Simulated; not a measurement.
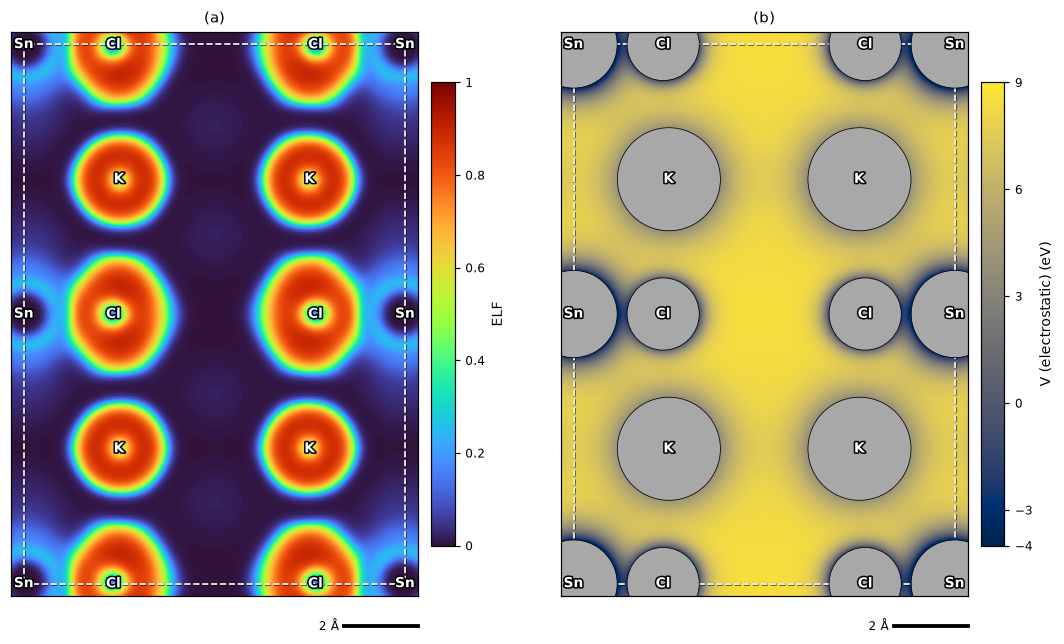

*K$_{2}$SnCl$_{6}$. (a) ELF; (b) electrostatic potential energy of an electron on the (110) plane of the conventional cell. Grey discs cover the atomic cores in the potential map.*

Space group Fm-3m; built by placing these elements on a known structure type; not relaxed (largest force 0.4 eV/Å).

Method: DFT, PAW plane waves, PBE.

```
Sn K Cl
1.0
    10.35658    0.00000    0.00000
     0.00000   10.35658    0.00000
     0.00000    0.00000   10.35658
Sn K Cl
4 8 24
Direct
  0.00000 0.00000 0.00000
  0.50000 0.50000 0.00000
  0.50000 0.00000 0.50000
  0.00000 0.50000 0.50000
  0.25000 0.25000 0.25000
  0.75000 0.75000 0.25000
  0.75000 0.25000 0.75000
  0.25000 0.75000 0.75000
  0.75000 0.25000 0.25000
  0.25000 0.75000 0.25000
  0.25000 0.25000 0.75000
  0.75000 0.75000 0.75000
  0.23500 0.00000 0.00000
  0.73500 0.50000 0.00000
  0.73500 0.00000 0.50000
  0.23500 0.50000 0.50000
  0.00000 0.23500 0.00000
  0.50000 0.73500 0.00000
  0.50000 0.23500 0.50000
  0.00000 0.73500 0.50000
  0.76500 0.00000 0.00000
  0.26500 0.50000 0.00000
  0.26500 0.00000 0.50000
  0.76500 0.50000 0.50000
  0.50000 0.26500 0.00000
  0.00000 0.76500 0.00000
  0.00000 0.26500 0.50000
  0.50000 0.76500 0.50000
  0.00000 0.00000 0.23500
  0.50000 0.50000 0.23500
  0.50000 0.00000 0.73500
  0.00000 0.50000 0.73500
  0.50000 0.00000 0.26500
  0.00000 0.50000 0.26500
  0.00000 0.00000 0.76500
  0.50000 0.50000 0.76500
```

### Read the bonding off the picture.

The section cuts through Sn, K and Cl sites. Sn–Cl (2.43 Å): the ELF peaks at about 0.85 in the valence shell of Cl, 0.8 Å from its nucleus, and is about 0.45 at the midpoint. K–Cl (3.66 Å): the ELF is about 0.05 at the midpoint; a closed-shell, largely ionic contact. The features right at K lie inside the PAW spheres, where the map follows smoothed inner orbitals and isn't to be read closely. Outside the cores the potential energy rises away from the atoms and is highest about 2.7 Å from the nearest atoms; its zero is arbitrary.

### Metal or insulator at this level of theory?

It is gapped, with a Kohn–Sham gap of 2.8 eV on the k-point mesh, an upper bound to the gap of this method.

Timing: the run behind this (9 atoms in its input) took 78 s on one thread (processor not recorded). The program was a development build.
